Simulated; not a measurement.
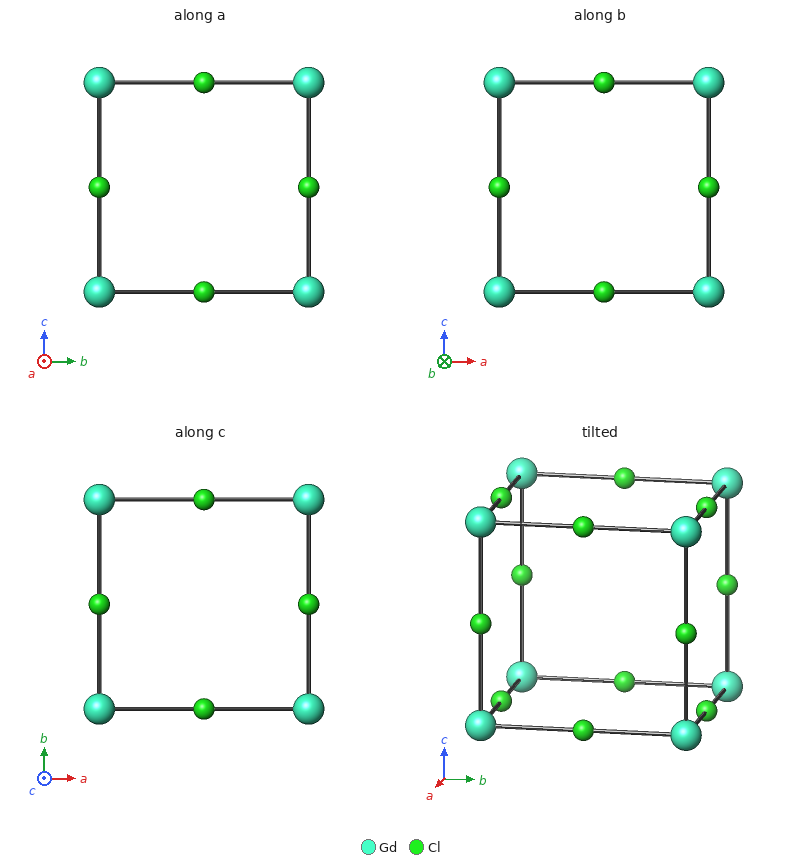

The crystal in a ball-and-stick representation, seen along the a axis, along the b axis, along the c axis and slightly off an axis. Lines trace the edges of the conventional unit cell.

Lattice parameters: a = 5.365 Å, b = 5.365 Å, c = 5.365 Å, α = 90.00°, β = 90.00°, γ = 90.00°. Put a along x and b in the xy plane.

> Give the structure in the form of a POSCAR file.

```
Gd Cl
1.0
     5.365    0.000    0.000
     0.000    5.365    0.000
     0.000    0.000    5.365
Gd Cl
1 3
Direct
  0.0000 0.0000 0.0000
  0.5000 0.0000 0.0000
  0.0000 0.0000 0.5000
  0.0000 0.5000 0.0000
```

Starting structure: a structure type filled with these elements by a generator (whether the compound takes this form wasn't checked). Earlier steps of the study, as a rule a relaxation of our own, may have changed the cell and positions, so they can lie some per cent off the listed ones. It went into a calculation with the program.

The PBE+U single point behind this (8 atoms in its input) took 9.7 s of wall time on 2 threads of Arm Neoverse V2, with a peak memory of 0.81 GiB. The host was shared, and the program was a development build.
